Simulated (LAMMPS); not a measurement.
# Geometry relaxation of SiO2 (part 2 of 2)

The same run, continued: SiO2 (6 atoms in the cell); classical potential SiO.1997.vashishta (style vashishta) (LAMMPS 22 Jul 2025 update 4). The structure was built on a prototype by a generator. The run did not end well. The geometry comes from this level: r2SCAN.

Geometry of the input (Å; fractional positions):
```
4.8739  0.0000  0.0000
2.3752  4.2560  0.0000
-3.6246  -2.1280  2.4676
Si 0.7500  0.2500  0.5000
Si 0.0000  0.0000  0.0000
O  0.5410  0.0410  0.5000
O  0.7910  0.7910  -0.0000
O  0.2090  0.2090  0.0000
O  0.9590  0.4590  0.5000
```

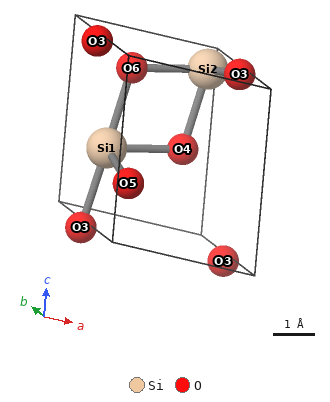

Figure 1. The geometry at step 200 of the log (ball-and-stick view of the reduced cell, seen slightly off an axis; atoms are numbered from 1 in the order of the input).

## Log, continued
```
96.8% CPU use with 1 MPI tasks x 1 OpenMP threads

MPI task timing breakdown:
Section |  min time  |  avg time  |  max time  |%varavg| %total
---------------------------------------------------------------
Pair    | 0          | 0          | 0          |   0.0 |  0.00
Neigh   | 0          | 0          | 0          |   0.0 |  0.00
Comm    | 0          | 0          | 0          |   0.0 |  0.00
Output  | 0          | 0          | 0          |   0.0 |  0.00
Modify  | 0          | 0          | 0          |   0.0 |  0.00
Other   |            | 1.033e-06  |            |       |100.00

Nlocal:              6 ave           6 max           6 min
Histogram: 1 0 0 0 0 0 0 0 0 0
Nghost:           1379 ave        1379 max        1379 min
Histogram: 1 0 0 0 0 0 0 0 0 0
Neighs:              0 ave           0 max           0 min
Histogram: 1 0 0 0 0 0 0 0 0 0
FullNghs:          834 ave         834 max         834 min
Histogram: 1 0 0 0 0 0 0 0 0 0

Total # of neighbors = 834
Ave neighs/atom = 139
Neighbor list builds = 0
Dangerous builds = 0
```

## Trajectory as extended XYZ (Å, eV, eV/Å), 28 of the 40 frames kept, from step=0 to step=390
```
6
Lattice="4.8739 0.0000 0.0000 2.3752 4.2560 0.0000 -3.6246 -2.1280 2.4676" Properties=species:S:1:pos:R:3:forces:R:3 step=0 energy=-0.26758 pressure_GPa=47.14
Si    2.4370    0.0000    1.2338    0.0000   0.0000   0.0000
Si    0.0000    0.0000    0.0000    0.0000   0.0000   0.0000
O     0.9215   -0.8897    1.2338    0.0475   0.0279   0.0000
O     5.7337    3.3663    0.0000    0.0475   0.0279   0.0000
O     1.5154    0.8897    0.0000   -0.0475  -0.0279   0.0000
O     3.9524    0.8897    1.2338   -0.0475  -0.0279   0.0000
6
Lattice="4.9227 0.0000 0.0000 2.3911 4.2854 0.0000 -3.6257 -2.1286 2.4806" Properties=species:S:1:pos:R:3:forces:R:3 step=10 energy=-0.60264 pressure_GPa=44.44
Si    2.4525   -0.0076    1.2338   -0.0798   0.1031  -0.0333
Si   -0.0244   -0.0147   -0.0065    0.0798  -0.1031   0.0333
O     0.9236   -0.9035    1.2338    0.0516  -0.0470   0.0617
O     5.7605    3.3749   -0.0065   -0.0093   0.0425   0.0343
O     1.5045    0.8812   -0.0065   -0.0516   0.0470  -0.0617
O     3.9815    0.8882    1.2338    0.0093  -0.0425  -0.0343
6
Lattice="5.0201 0.0000 0.0000 2.4247 4.3452 0.0000 -3.6349 -2.1333 2.5066" Properties=species:S:1:pos:R:3:forces:R:3 step=30 energy=-1.21633 pressure_GPa=39.65
Si    2.4805   -0.0247    1.2337   -0.2035   0.2607  -0.0854
Si   -0.0729   -0.0448   -0.0194    0.2035  -0.2607   0.0854
O     0.9244   -0.9334    1.2340    0.0254  -0.1746   0.1469
O     5.8153    3.3923   -0.0194   -0.1248   0.0452   0.0799
O     1.4832    0.8639   -0.0196   -0.0254   0.1746  -0.1469
O     4.0371    0.8834    1.2337    0.1248  -0.0452  -0.0799
6
Lattice="5.0689 0.0000 0.0000 2.4423 4.3755 0.0000 -3.6425 -2.1373 2.5197" Properties=species:S:1:pos:R:3:forces:R:3 step=40 energy=-1.50081 pressure_GPa=37.53
Si    2.4932   -0.0341    1.2337   -0.2514   0.3193  -0.1055
Si   -0.0972   -0.0601   -0.0259    0.2514  -0.3193   0.1055
O     0.9234   -0.9495    1.2340   -0.0006  -0.2294   0.1748
O     5.8433    3.4011   -0.0259   -0.1835   0.0361   0.0940
O     1.4726    0.8552   -0.0263    0.0006   0.2294  -0.1748
O     4.0639    0.8801    1.2337    0.1835  -0.0361  -0.0940
6
Lattice="5.1664 0.0000 0.0000 2.4789 4.4367 0.0000 -3.6625 -2.1484 2.5461" Properties=species:S:1:pos:R:3:forces:R:3 step=60 energy=-2.03417 pressure_GPa=33.61
Si    2.5164   -0.0546    1.2335   -0.3273   0.4035  -0.1371
Si   -0.1455   -0.0912   -0.0389    0.3273  -0.4035   0.1371
O     0.9189   -0.9835    1.2343   -0.0671  -0.3225   0.2095
O     5.9003    3.4190   -0.0390   -0.2985   0.0027   0.1116
O     1.4520    0.8377   -0.0397    0.0671   0.3225  -0.2095
O     4.1157    0.8720    1.2336    0.2985  -0.0027  -0.1116
6
Lattice="5.2151 0.0000 0.0000 2.4980 4.4677 0.0000 -3.6746 -2.1554 2.5592" Properties=species:S:1:pos:R:3:forces:R:3 step=70 energy=-2.28443 pressure_GPa=31.74
Si    2.5270   -0.0655    1.2334   -0.3582   0.4316  -0.1497
Si   -0.1697   -0.1070   -0.0454    0.3582  -0.4316   0.1497
O     0.9155   -1.0014    1.2344   -0.1052  -0.3607   0.2181
O     5.9294    3.4280   -0.0455   -0.3539  -0.0195   0.1167
O     1.4418    0.8289   -0.0464    0.1052   0.3607  -0.2181
O     4.1410    0.8672    1.2335    0.3539   0.0195  -0.1167
6
Lattice="5.3126 0.0000 0.0000 2.5379 4.5295 0.0000 -3.7026 -2.1720 2.5853" Properties=species:S:1:pos:R:3:forces:R:3 step=90 energy=-2.75323 pressure_GPa=28.18
Si    2.5468   -0.0886    1.2332   -0.4094   0.4629  -0.1657
Si   -0.2178   -0.1385   -0.0583    0.4094  -0.4629   0.1657
O     0.9070   -1.0386    1.2347   -0.1874  -0.4229   0.2234
O     5.9888    3.4459   -0.0584   -0.4639  -0.0691   0.1183
O     1.4220    0.8115   -0.0598    0.1874   0.4229  -0.2234
O     4.1907    0.8565    1.2333    0.4639   0.0691  -0.1183
6
Lattice="5.3613 0.0000 0.0000 2.5588 4.5602 0.0000 -3.7180 -2.1815 2.5982" Properties=species:S:1:pos:R:3:forces:R:3 step=100 energy=-2.97245 pressure_GPa=26.53
Si    2.5562   -0.1007    1.2331   -0.4320   0.4671  -0.1716
Si   -0.2419   -0.1542   -0.0646    0.4320  -0.4671   0.1716
O     0.9020   -1.0578    1.2349   -0.2301  -0.4477   0.2204
O     6.0191    3.4548   -0.0647   -0.5191  -0.0956   0.1167
O     1.4123    0.8029   -0.0664    0.2301   0.4477  -0.2204
O     4.2153    0.8505    1.2332    0.5191   0.0956  -0.1167
6
Lattice="5.4588 0.0000 0.0000 2.6026 4.6209 0.0000 -3.7507 -2.2028 2.6235" Properties=species:S:1:pos:R:3:forces:R:3 step=120 energy=-3.38275 pressure_GPa=23.54
Si    2.5744   -0.1257    1.2328   -0.4740   0.4570  -0.1788
Si   -0.2898   -0.1854   -0.0769    0.4740  -0.4570   0.1788
O     0.8910   -1.0971    1.2353   -0.3132  -0.4870   0.2069
O     6.0812    3.4723   -0.0772   -0.6310  -0.1520   0.1096
O     1.3936    0.7860   -0.0794    0.3132   0.4870  -0.2069
O     4.2648    0.8376    1.2330    0.6310   0.1520  -0.1096
6
Lattice="5.5075 0.0000 0.0000 2.6255 4.6508 0.0000 -3.7676 -2.2144 2.6359" Properties=species:S:1:pos:R:3:forces:R:3 step=130 energy=-3.57460 pressure_GPa=22.14
Si    2.5834   -0.1386    1.2326   -0.4951   0.4437  -0.1805
Si   -0.3138   -0.2007   -0.0829    0.4951  -0.4437   0.1805
O     0.8852   -1.1171    1.2355   -0.3512  -0.5021   0.1982
O     6.1129    3.4808   -0.0832   -0.6877  -0.1809   0.1051
O     1.3845    0.7777   -0.0858    0.3512   0.5021  -0.1982
O     4.2898    0.8307    1.2329    0.6877   0.1809  -0.1051
6
Lattice="5.5563 0.0000 0.0000 2.6491 4.6802 0.0000 -3.7846 -2.2267 2.6479" Properties=species:S:1:pos:R:3:forces:R:3 step=140 energy=-3.75772 pressure_GPa=20.84
Si    2.5925   -0.1517    1.2325   -0.5189   0.4236  -0.1819
Si    2.3115    4.4644   -0.0888    0.5189  -0.4236   0.1819
O     0.8793   -1.1372    1.2356   -0.3871  -0.5154   0.1881
O     6.1451    3.4892   -0.0892   -0.7440  -0.2092   0.1004
O    -2.4091   -1.4571    2.5560    0.3871   0.5154  -0.1881
O     4.3151    0.8235    1.2329    0.7440   0.2092  -0.1004
6
Lattice="5.6538 0.0000 0.0000 2.6978 4.7371 0.0000 -3.8188 -2.2531 2.6709" Properties=species:S:1:pos:R:3:forces:R:3 step=160 energy=-4.09909 pressure_GPa=18.42
Si    2.6108   -0.1784    1.2321   -0.5716   0.3687  -0.1836
Si    2.3125    4.4921   -0.1000    0.5716  -0.3687   0.1836
O     0.8674   -1.1775    1.2360   -0.4464  -0.5305   0.1654
O     6.2105    3.5053   -0.1005   -0.8520  -0.2615   0.0929
O    -2.4607   -1.4990    2.5671    0.4464   0.5305  -0.1654
O     4.3667    0.8084    1.2327    0.8520   0.2615  -0.0929
6
Lattice="5.7025 0.0000 0.0000 2.7230 4.7646 0.0000 -3.8358 -2.2673 2.6818" Properties=species:S:1:pos:R:3:forces:R:3 step=170 energy=-4.25769 pressure_GPa=17.25
Si    2.6202   -0.1919    1.2319   -0.6007   0.3343  -0.1838
Si    2.3139    4.5054   -0.1052    0.6007  -0.3343   0.1838
O     0.8615   -1.1977    1.2361   -0.4693  -0.5328   0.1526
O     6.2436    3.5130   -0.1058   -0.9048  -0.2859   0.0890
O    -2.4862   -1.5206    2.5724    0.4693   0.5328  -0.1526
O     4.3930    0.8005    1.2326    0.9048   0.2859  -0.0890
6
Lattice="5.8000 0.0000 0.0000 2.7751 4.8172 0.0000 -3.8694 -2.2975 2.7017" Properties=species:S:1:pos:R:3:forces:R:3 step=190 energy=-4.55178 pressure_GPa=15.02
Si    2.6394   -0.2195    1.2315   -0.6653   0.2527  -0.1840
Si    2.3188    4.5311   -0.1148    0.6653  -0.2527   0.1840
O     0.8498   -1.2382    1.2364   -0.5010  -0.5274   0.1265
O     6.3112    3.5277   -0.1156   -1.0088  -0.3303   0.0822
O    -2.5362   -1.5649    2.5820    0.5010   0.5274  -0.1265
O     4.4470    0.7839    1.2324    1.0088   0.3303  -0.0822
6
Lattice="5.8487 0.0000 0.0000 2.8024 4.8424 0.0000 -3.8859 -2.3136 2.7107" Properties=species:S:1:pos:R:3:forces:R:3 step=200 energy=-4.68803 pressure_GPa=13.92
Si    2.6493   -0.2336    1.2313   -0.7012   0.2057  -0.1838
Si    2.3225    4.5433   -0.1191    0.7012  -0.2057   0.1838
O     0.8441   -1.2584    1.2366   -0.5100  -0.5200   0.1138
O     6.3457    3.5346   -0.1200   -1.0598  -0.3498   0.0799
O    -2.5606   -1.5878    2.5864    0.5100   0.5200  -0.1138
O     4.4748    0.7751    1.2323    1.0598   0.3498  -0.0799
6
Lattice="5.9462 0.0000 0.0000 2.8597 4.8899 0.0000 -3.9182 -2.3484 2.7266" Properties=species:S:1:pos:R:3:forces:R:3 step=220 energy=-4.94060 pressure_GPa=11.83
Si    2.6700   -0.2624    1.2309   -0.7792   0.1030  -0.1870
Si    2.3329    4.5667   -0.1266    0.7792  -0.1030   0.1870
O     0.8330   -1.2989    1.2368   -0.5103  -0.4954   0.0892
O     6.4167    3.5476   -0.1278   -1.1586  -0.3829   0.0783
O    -2.6080   -1.6351    2.5941    0.5103   0.4954  -0.0892
O     4.5325    0.7567    1.2321    1.1586   0.3829  -0.0783
6
Lattice="5.9949 0.0000 0.0000 2.8898 4.9120 0.0000 -3.9338 -2.3671 2.7335" Properties=species:S:1:pos:R:3:forces:R:3 step=230 energy=-5.05781 pressure_GPa=10.83
Si    2.6808   -0.2771    1.2306   -0.8228   0.0500  -0.1927
Si    2.3398    4.5776   -0.1297    0.8228  -0.0500   0.1927
O     0.8278   -1.3190    1.2370   -0.5026  -0.4776   0.0768
O     6.4531    3.5535   -0.1311   -1.2056  -0.3969   0.0805
O    -2.6308   -1.6596    2.5974    0.5026   0.4776  -0.0768
O     4.5624    0.7470    1.2320    1.2056   0.3969  -0.0805
6
Lattice="6.0924 0.0000 0.0000 2.9531 4.9520 0.0000 -3.9634 -2.4078 2.7445" Properties=species:S:1:pos:R:3:forces:R:3 step=250 energy=-5.27644 pressure_GPa=8.83
Si    2.7036   -0.3074    1.2301   -0.9057  -0.0599  -0.2064
Si    2.3568    4.5975   -0.1347    0.9057   0.0599   0.2064
O     0.8181   -1.3591    1.2371   -0.4676  -0.4325   0.0536
O     6.5279    3.5640   -0.1364   -1.2915  -0.4161   0.0883
O    -2.6742   -1.7106    2.6027    0.4676   0.4325  -0.0536
O     4.6250    0.7261    1.2318    1.2915   0.4161  -0.0883
6
Lattice="6.1411 0.0000 0.0000 2.9866 4.9697 0.0000 -3.9777 -2.4302 2.7484" Properties=species:S:1:pos:R:3:forces:R:3 step=260 energy=-5.37915 pressure_GPa=7.82
Si    2.7156   -0.3231    1.2298   -0.9437  -0.1151  -0.2152
Si    2.3674    4.6065   -0.1364    0.9437   0.1151   0.2152
O     0.8137   -1.3791    1.2372   -0.4402  -0.4050   0.0428
O     6.5665    3.5685   -0.1382   -1.3257  -0.4195   0.0945
O    -2.6949   -1.7375    2.6046    0.4402   0.4050  -0.0428
O     4.6577    0.7148    1.2316    1.3257   0.4195  -0.0945
6
Lattice="6.1899 0.0000 0.0000 3.0216 4.9857 0.0000 -3.9916 -2.4545 2.7512" Properties=species:S:1:pos:R:3:forces:R:3 step=270 energy=-5.47852 pressure_GPa=6.79
Si    2.7279   -0.3394    1.2294   -0.9745  -0.1680  -0.2250
Si    2.3797    4.6146   -0.1374    0.9745   0.1680   0.2250
O     0.8094   -1.3992    1.2373   -0.4063  -0.3741   0.0324
O     6.6061    3.5725   -0.1394   -1.3530  -0.4176   0.1015
O    -2.7150   -1.7657    2.6059    0.4063   0.3741  -0.0324
O     4.6914    0.7027    1.2315    1.3530   0.4176  -0.1015
6
Lattice="6.2874 0.0000 0.0000 3.0975 5.0113 0.0000 -4.0193 -2.5105 2.7522" Properties=species:S:1:pos:R:3:forces:R:3 step=290 energy=-5.67183 pressure_GPa=4.70
Si    2.7535   -0.3745    1.2286   -1.0011  -0.2578  -0.2476
Si    2.4108    4.6281   -0.1371    1.0011   0.2578   0.2476
O     0.8012   -1.4404    1.2374   -0.3202  -0.3034   0.0127
O     6.6893    3.5784   -0.1395   -1.3740  -0.3930   0.1174
O    -2.7536   -1.8279    2.6064    0.3202   0.3034  -0.0127
O     4.7625    0.6752    1.2311    1.3740   0.3930  -0.1174
6
Lattice="6.3361 0.0000 0.0000 3.1394 5.0202 0.0000 -4.0333 -2.5439 2.7498" Properties=species:S:1:pos:R:3:forces:R:3 step=300 energy=-5.76918 pressure_GPa=3.62
Si    2.7669   -0.3940    1.2281   -0.9880  -0.2888  -0.2602
Si    2.4306    4.6330   -0.1353    0.9880   0.2888   0.2602
O     0.7972   -1.4618    1.2374   -0.2687  -0.2634   0.0030
O     6.7335    3.5801   -0.1381   -1.3588  -0.3664   0.1259
O    -2.7723   -1.8633    2.6052    0.2687   0.2634  -0.0030
O     4.8001    0.6590    1.2308    1.3588   0.3664  -0.1259
6
Lattice="6.4285 0.0000 0.0000 3.2299 5.0263 0.0000 -4.0621 -2.6256 2.7371" Properties=species:S:1:pos:R:3:forces:R:3 step=320 energy=-5.97068 pressure_GPa=1.44
Si    2.7931   -0.4376    1.2267   -0.8884  -0.3021  -0.2830
Si    2.4800    4.6374   -0.1276    0.8884   0.3021   0.2830
O     0.7890   -1.5066    1.2373   -0.1543  -0.1750  -0.0165
O     6.8249    3.5802   -0.1311   -1.2527  -0.2787   0.1392
O    -2.8079   -1.9455    2.5989    0.1543   0.1750   0.0165
O     4.8767    0.6196    1.2302    1.2527   0.2787  -0.1392
6
Lattice="6.4636 0.0000 0.0000 3.2705 5.0227 0.0000 -4.0748 -2.6682 2.7276" Properties=species:S:1:pos:R:3:forces:R:3 step=330 energy=-6.06267 pressure_GPa=0.53
Si    2.8033   -0.4586    1.2261   -0.8186  -0.2854  -0.2895
Si    2.5054    4.6362   -0.1222    0.8186   0.2854   0.2895
O     0.7853   -1.5267    1.2373   -0.1043  -0.1347  -0.0254
O     6.8639    3.5784   -0.1260   -1.1752  -0.2299   0.1407
O    -2.8219   -1.9866    2.5941    0.1043   0.1347   0.0254
O     4.9084    0.5992    1.2298    1.1752   0.2299  -0.1407
6
Lattice="6.5121 0.0000 0.0000 3.3398 5.0063 0.0000 -4.0966 -2.7533 2.7043" Properties=species:S:1:pos:R:3:forces:R:3 step=350 energy=-6.23511 pressure_GPa=-0.95
Si    2.8179   -0.4981    1.2247   -0.6845  -0.2355  -0.2918
Si    2.5545    4.6290   -0.1092    0.6845   0.2355   0.2918
O     0.7787   -1.5623    1.2371   -0.0233  -0.0646  -0.0417
O     6.9272    3.5726   -0.1137   -1.0146  -0.1465   0.1378
O    -2.8428   -2.0663    2.5827    0.0233   0.0646   0.0417
O     4.9573    0.5583    1.2292    1.0146   0.1465  -0.1378
6
Lattice="6.5278 0.0000 0.0000 3.3694 4.9948 0.0000 -4.1059 -2.7958 2.6910" Properties=species:S:1:pos:R:3:forces:R:3 step=360 energy=-6.31995 pressure_GPa=-1.52
Si    2.8229   -0.5169    1.2241   -0.6334  -0.2058  -0.2845
Si   -0.7915   -0.3711   -0.1019    0.6334   0.2058   0.2845
O     0.7758   -1.5784    1.2370    0.0097  -0.0336  -0.0489
O     6.9527    3.5689   -0.1067   -0.9423  -0.1189   0.1283
O    -2.8503   -2.1054    2.5762   -0.0097   0.0336   0.0489
O     4.9760    0.5379    1.2289    0.9423   0.1189  -0.1283
6
Lattice="6.5475 0.0000 0.0000 3.4210 4.9678 0.0000 -4.1221 -2.8810 2.6618" Properties=species:S:1:pos:R:3:forces:R:3 step=380 energy=-6.49174 pressure_GPa=-2.36
Si    2.8296   -0.5531    1.2229   -0.5690  -0.1457  -0.2542
Si   -0.7984   -0.3572   -0.0861    0.5690   0.1457   0.2542
O     0.7706   -1.6087    1.2367    0.0665   0.0217  -0.0607
O     6.9949    3.5604   -0.0917   -0.8188  -0.0891   0.0962
O    -2.8615   -2.1826    2.5619   -0.0665  -0.0217   0.0607
O     5.0049    0.4970    1.2284    0.8188   0.0891  -0.0962
6
Lattice="6.5530 0.0000 0.0000 3.4440 4.9531 0.0000 -4.1297 -2.9235 2.6460" Properties=species:S:1:pos:R:3:forces:R:3 step=390 energy=-6.57862 pressure_GPa=-2.63
Si    2.8316   -0.5708    1.2224   -0.5537  -0.1155  -0.2297
Si   -0.7997   -0.3498   -0.0778    0.5537   0.1155   0.2297
O     0.7681   -1.6231    1.2365    0.0916   0.0463  -0.0664
O     7.0127    3.5559   -0.0836   -0.7635  -0.0857   0.0707
O    -2.8660   -2.2210    2.5541   -0.0916  -0.0463   0.0664
O     5.0161    0.4766    1.2283    0.7635   0.0857  -0.0707
```

The LAMMPS run behind this (6 atoms in its input) lasted 0.12 s of wall time on one thread of Arm Neoverse V2. The command was `lmp -in in.lmp -log none -nocite`. The machine was shared with other jobs, which can slow a run.
